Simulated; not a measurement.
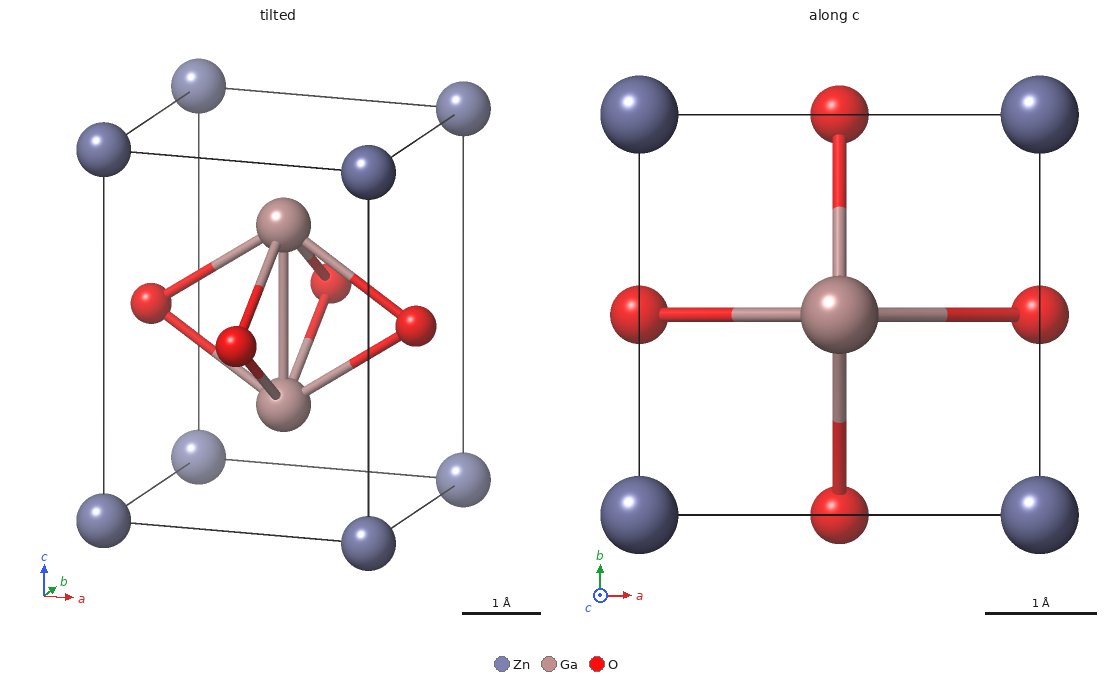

We look at a ball-and-stick model of the crystal slightly off an axis and along the c axis. The frame is the conventional unit cell; atoms at its boundary are shown with their periodic copies. Cell: a = 3.64 Å, b = 3.64 Å, c = 4.95 Å, α = 90.00°, β = 90.00°, γ = 90.00°.

Origin of the cell: a structure type filled with these elements by a generator (whether the compound takes this form wasn't checked). Earlier steps of the study may have refined or changed the cell and positions. It was the input of a calculation with the program.

Describe the arrangement of the atoms.

The formula is ZnGa$_{2}$O$_{2}$. The lattice is primitive tetragonal and the space group P4/mmm (No. 123). Cell content 1 Zn, 2 Ga, 2 O; Z = 1. Taking every contact within bonding distance, one finds Ga 6 and O 4.

All computed values are from DFT PBE, scalar-relativistic, plane waves, PAW. Settings: wavefunction cutoff 420 eV, the zone sampled with 10×10×8 points, Gaussian smearing of 0.1 eV, no spin polarisation.

Is it a metal or an insulator at this level of theory?

No gap: in this calculation bands cross the Fermi level.

How are the electrons shared out in a Bader analysis?

Zn +0.20 e; Ga +1.00 e; O -1.10 e.

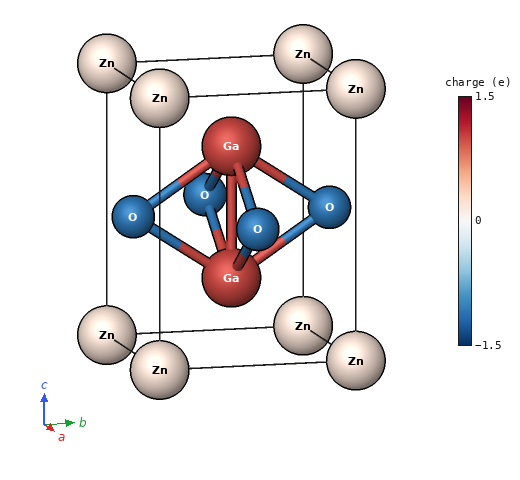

The atoms coloured by those charges. The run's cell of 5 atoms is drawn.

Is the structure relaxed at this level of theory?

Yes. All forces vanish to within 0.01 eV/Å. The pressure is 0.0 GPa, close to zero.

Time and hardware: the PBE single point behind this (5 atoms in its input) needed 63 s of wall time on one thread of Intel Xeon at 2.7 GHz, with a peak memory of 0.55 GiB. Command: `dft run input.yaml --threads 1 --pin off --max-ram 2560MiB --backend cpu --events-out ev --progress --plain --runs-dir out`. The host was shared with other jobs. The program was a development build.
